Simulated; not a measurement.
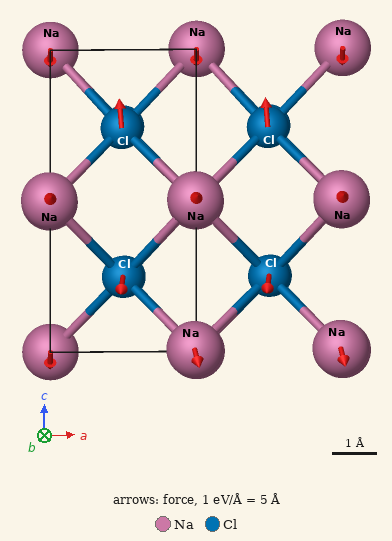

Starting geometry of solid NaCl (built on the CsCl type) with the computed forces as red arrows. The picture is a ball-and-stick view of the cell of the calculation, reduced to other axes, repeated 2 × 1 × 1 with one cell outlined, seen along the b axis. Lengths and directions refer to the drawn axes.

Case: shaken.

Computed with DFT, PBEsol, plane waves, PAW.

The input:
```yaml
crystal:
  lattice:
    - [6.9648249016, 0.0251404213, -0.0246549239]
    - [0.0125702106, 3.3701491648, -0.0141238977]
    - [-0.0246549239, -0.0282477954, 6.8180319741]
  atoms:
    - { symbol: Na, position: [-0.0068793135, 0.0119354064, -0.0008376215] }
    - { symbol: Cl, position: [0.2592049972, 0.5109987103, 0.2465950188] }
    - { symbol: Na, position: [-0.0010604673, -0.0018869703, 0.4918289767] }
    - { symbol: Cl, position: [0.2538987922, 0.5001587901, 0.7463068063] }
    - { symbol: Na, position: [0.497248486, 0.0064120925, 0.0058575578] }
    - { symbol: Cl, position: [0.7519473893, 0.5021539059, 0.2541277358] }
    - { symbol: Na, position: [0.5030073721, 0.0044446951, 0.504117427] }
    - { symbol: Cl, position: [0.7511837945, 0.4902486119, 0.7451692844] }
kpoints:
  mp_grid: { grid: [4, 6, 4] }
hamiltonian:
  xc: pbesol
scf:
  occupations: { method: fermi_dirac, width: 0.05 }
relax:
  f_tol: 0.01
  cell: {}
  max_steps: 120
output:
  write_density: true
  write_potential: true
  elf: true
  volumetric_format: npy
```

Launched with:
```bash
dft run input.yaml --threads 2 --pin off --max-ram 2211MiB --backend cpu --events-out ev --progress --plain --runs-dir out
```

> What follows when this structure is relaxed?

It isn't relaxed: the largest force vector, on Cl6, is 0.17 eV/Å. The final displacements have little in common with the starting forces (cosine between the two patterns 0.03). The energy falls by 0.923 eV per cell of the calculation in 13 accepted moves (15 points after the start). The largest force component goes from 0.15 to 0.00051 eV/Å. The pressure goes from 0.80 to 0.01 GPa. At 2 points the geometry stayed and the basis and grid were re-selected for the new cell (energy shift of 0.122 eV per cell of the calculation at most each time). Cl4 moves most relative to the cell: 1.13 Å along [2 0 1]. Largest moves by element: Cl 1.13 Å, Na 0.06 Å. Cell: a 3.370 → 3.882 Å (+15.2 %), b 6.818 → 6.750 Å (−1.0 %), c 6.965 → 7.764 Å (+11.5 %), α 89.6° → 90.0°, β 89.6° → 60.1°, γ 89.5° → 90.0°. Volume +10.2 %. Among the contacts that change: Cl4–Na7 2.959 → 4.788 Å, Cl4–Na5 2.977 → 4.788 Å, Na3–Cl8 3.004 → 4.788 Å, Na1–Cl2 3.011 → 4.788 Å. Near contacts open: Cl2–Na3 (3.03 → 4.79 Å), Cl4–Na5 (2.98 → 4.79 Å), Cl4–Na7 (2.96 → 4.79 Å), Cl6–Na7 (2.98 → 4.79 Å). Among the angles between lasting bonds that change: Na1–Cl4–Na7 179.7° → 133.0°, Na1–Cl6–Na7 178.7° → 133.0°, Na3–Cl4–Na5 178.4° → 133.0°. The space group (tolerance 0.01 Å) goes from P1 (No. 1) to P6_3/mmc (No. 194). Cost: 6.7 min on 2 threads of Arm Neoverse N1, with other jobs on the host, peak memory 0.56 GiB.
